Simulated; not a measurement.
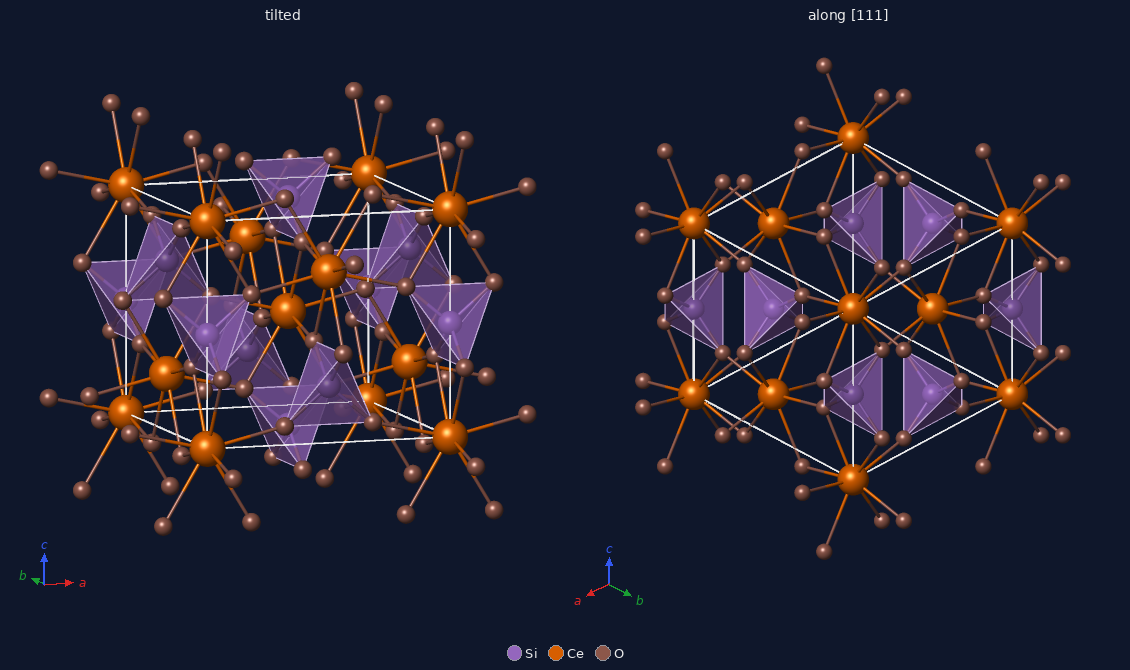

We look at a polyhedral model of the crystal slightly off an axis and along [111]. The frame is the conventional unit cell; atoms at its boundary are shown with their periodic copies. Some atoms of the next cells are drawn as well. Cell: a = 6.898 Å, b = 6.898 Å, c = 6.204 Å, α = 90.00°, β = 90.00°, γ = 90.00°.

Describe this structure.

The formula is CeSiO₄. It is body-centred tetragonal, space group I4_1/amd (No. 141). The cell comprises 4 formula units: 4 Ce, 4 Si, 16 O. The polyhedra are SiO4 tetrahedra; they share no atoms with one another. Si is coordinated by four O in a distorted tetrahedral arrangement at about 1.6 Å. Around each Ce lie eight O at about 2.3 to 2.4 Å. Each O atom is coordinated by two Ce and one Si (about 2.3 to 2.4 Å to Ce, 1.6 Å to Si). The bonds build a three-dimensional framework.

Its origin is a structure type known for this compound. It was relaxed at fixed volume with DFT PBE, scalar-relativistic, plane waves, PAW.

At this level of theory the cell isn't at rest (compressed, at 10 GPa), so its distances can differ from those at equilibrium, the more so the softer the solid.

The PBE fixed-volume relaxation behind this (12 atoms in its input) took 20 s (wall time) on 4 threads of Arm Neoverse V1, with a peak memory of 0.67 GiB. Command: `dft run input.yaml --threads 4 --pin off --max-ram 8192MiB --backend cpu --events-out ev --progress --plain --runs-dir out`. The host was shared, and the program was a development build.
